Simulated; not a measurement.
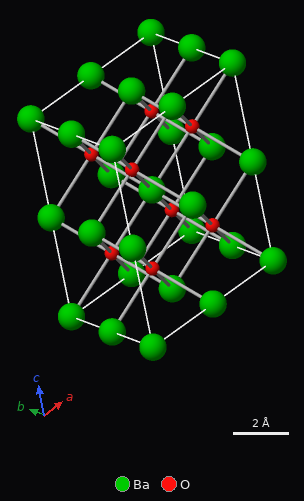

Starting frame of a dynamics run of a 16-atom cell of BaO (built on the rocksalt type). A ball-and-stick model of the reduced simulation cell, seen slightly off an axis. Bonds to atoms that aren't drawn are left out. Lengths and directions refer to the drawn axes.

Level of theory: DFT, PBEsol, plane waves, PAW.

Input file:
```yaml
crystal:
  lattice:
    - [0.0, 5.5438853662, 5.5438853662]
    - [5.5438853662, 0.0, 5.5438853662]
    - [5.5438853662, 5.5438853662, 0.0]
  atoms:
    - { symbol: Ba, position: [0.0, 0.0, 0.0] }
    - { symbol: O, position: [0.25, 0.25, 0.25] }
    - { symbol: Ba, position: [0.0, 0.0, 0.5] }
    - { symbol: O, position: [0.25, 0.25, 0.75] }
    - { symbol: Ba, position: [0.0, 0.5, 0.0] }
    - { symbol: O, position: [0.25, 0.75, 0.25] }
    - { symbol: Ba, position: [0.0, 0.5, 0.5] }
    - { symbol: O, position: [0.25, 0.75, 0.75] }
    - { symbol: Ba, position: [0.5, 0.0, 0.0] }
    - { symbol: O, position: [0.75, 0.25, 0.25] }
    - { symbol: Ba, position: [0.5, 0.0, 0.5] }
    - { symbol: O, position: [0.75, 0.25, 0.75] }
    - { symbol: Ba, position: [0.5, 0.5, 0.0] }
    - { symbol: O, position: [0.75, 0.75, 0.25] }
    - { symbol: Ba, position: [0.5, 0.5, 0.5] }
    - { symbol: O, position: [0.75, 0.75, 0.75] }
kpoints:
  mp_grid: { grid: [2, 2, 2] }
hamiltonian:
  xc: pbesol
scf:
  occupations: { method: fermi_dirac, width: 0.026 }
md:
  ensemble: nve
  temperature: 300
  timestep: 2.0
  n_steps: 30
  initial_velocities: maxwell_boltzmann
  seed: 8795
```

Launched with:
```bash
dft run input.yaml --threads 4 --pin off --max-ram 3686MiB --backend cpu --events-out ev --progress --plain --runs-dir out
```

**What does the trajectory do?**

Over the second half the temperature averages 133 K (spread ±22 K). The potential energy still changes at the end, so equilibrium isn't shown. The potential energy in the second half lies on average 20.2 meV per atom above the first frame. Root-mean-square distances from the starting positions over the second half, with the common drift of all atoms taken out: O 0.18 Å, Ba 0.10 Å. The run lasts only 60 fs, too short to tell vibration from diffusion.

Along the run (each row but the first and the last is the mean over the interval that it begins):

```json
{"time (fs)": "0.0", "potential energy (meV/atom)": "0.0", "T (K)": "300"}
{"time (fs)": "6.0", "potential energy (meV/atom)": "2.6", "T (K)": "279"}
{"time (fs)": "12.0", "potential energy (meV/atom)": "6.7", "T (K)": "245"}
{"time (fs)": "18.0", "potential energy (meV/atom)": "11.0", "T (K)": "209"}
{"time (fs)": "24.0", "potential energy (meV/atom)": "14.5", "T (K)": "181"}
{"time (fs)": "30.0", "potential energy (meV/atom)": "16.7", "T (K)": "163"}
{"time (fs)": "36.0", "potential energy (meV/atom)": "18.1", "T (K)": "151"}
{"time (fs)": "42.0", "potential energy (meV/atom)": "19.6", "T (K)": "138"}
{"time (fs)": "48.0", "potential energy (meV/atom)": "21.6", "T (K)": "122"}
{"time (fs)": "54.0", "potential energy (meV/atom)": "23.7", "T (K)": "105"}
{"time (fs)": "60.0", "potential energy (meV/atom)": "24.7", "T (K)": "97"}
```

The paths of the atoms, magnified 2 times:

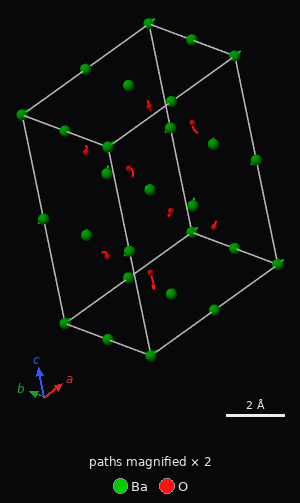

Cost: 2.1 min on 4 threads of Arm Neoverse N1 (shared host), peak memory 1.1 GiB.
